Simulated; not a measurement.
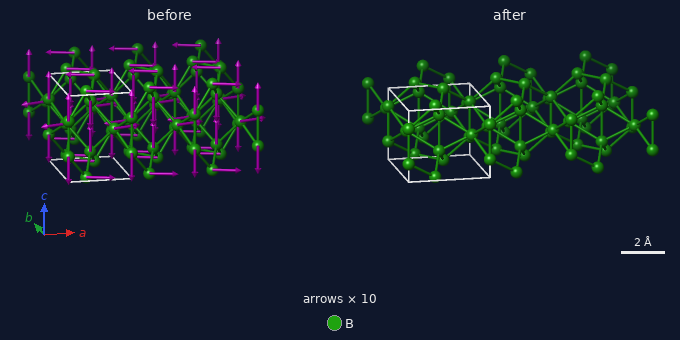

The structure of crystalline B (a generated structure, set up in Pnnm) (coarse preliminary run) before (left) and after (right) a relaxation, at one scale. The purple arrows give the displacements (the part carried along by the change of the cell is left out), magnified 10 times.

Style: ball-and-stick. Shown: the cell of the calculation, repeated 3 × 2 × 1 with one cell outlined, slightly off an axis.

The calculation used DFT PBE, scalar-relativistic, plane waves, PAW.

Input
```yaml
crystal:
  lattice:
    - [3.03669667, 0.0, 0.0]
    - [0.0, 4.20973969, 0.0]
    - [0.0, 0.0, 4.17846186]
  atoms:
    - { symbol: B, position: [0.0, 0.0, 0.70696506] }
    - { symbol: B, position: [0.5, 0.5, 0.79303494] }
    - { symbol: B, position: [0.0, 0.0, 0.29303494] }
    - { symbol: B, position: [0.5, 0.5, 0.20696506] }
    - { symbol: B, position: [0.66851993, 0.83440076, 0.0] }
    - { symbol: B, position: [0.33148007, 0.16559924, 0.0] }
    - { symbol: B, position: [0.16851993, 0.66559924, 0.5] }
    - { symbol: B, position: [0.83148007, 0.33440076, 0.5] }
basis:
  ecutwfc: 420
kpoints:
  mp_grid: { grid: [6, 4, 4] }
hamiltonian:
  xc: pbe
scf:
  occupations: { method: gaussian, width: 0.1 }
  lower_state_search: "off"
output:
  forces: true
  stress: true
  eigenvalues: true
relax:
  adjacent_minimum: "off"
  f_tol: 0.04
  max_steps: 70
  cell: { stress_tol: 0.4 }
```

Run as
```bash
dft run input.yaml --threads 1 --pin off --max-ram 2560MiB --backend cpu --events-out ev --progress --plain --runs-dir out
```

What changed between the two?

Over 17 accepted moves (22 points after the start) the energy falls by 2.040 eV per cell of the calculation. The largest force component goes from 1.5 to 0.0042 eV/Å. Pressure: 24.05 GPa at the start and 0.09 GPa at the end. The line search rejected the trial steps at points 16, 18, 20 of the run, counted from 0. At 2 points the geometry stayed and the basis and grid were re-selected for the new cell (energy shift of 99.5 meV per cell of the calculation at most each time). The largest moves relative to the cell, 0.14 Å, are those of 8 atoms (B1, B2, B3, B4 and others). B1 goes along +c. Cell: a 3.037 → 3.914 Å (+28.9 %), b 4.210 → 4.318 Å (+2.6 %), c 4.178 → 3.460 Å (−17.2 %). Volume +9.5 %. Near-neighbour distances that change, for instance: B1–B3 2.449 → 1.752 Å, B1–B5 1.732 → 1.806 Å, B1–B7 1.730 → 1.793 Å, B1–B3 (another image) 1.730 → 1.707 Å. Bond angles that change, for instance: B2–B7–B4 90.0° → 58.0°, B7–B2–B8 90.0° → 122.0°, B4–B2–B7 135.0° → 119.0°. The space group stays Pnnm (No. 58).

Limits of the set-up: the k-point mesh may be coarse for a cell with partly filled bands.

The PBE cell relaxation behind this (8 atoms in its input) needed 49 s on one thread of Intel Xeon Platinum 8375C (Ice Lake), with a peak memory of 0.36 GiB. The host was shared, and the program was a development build.
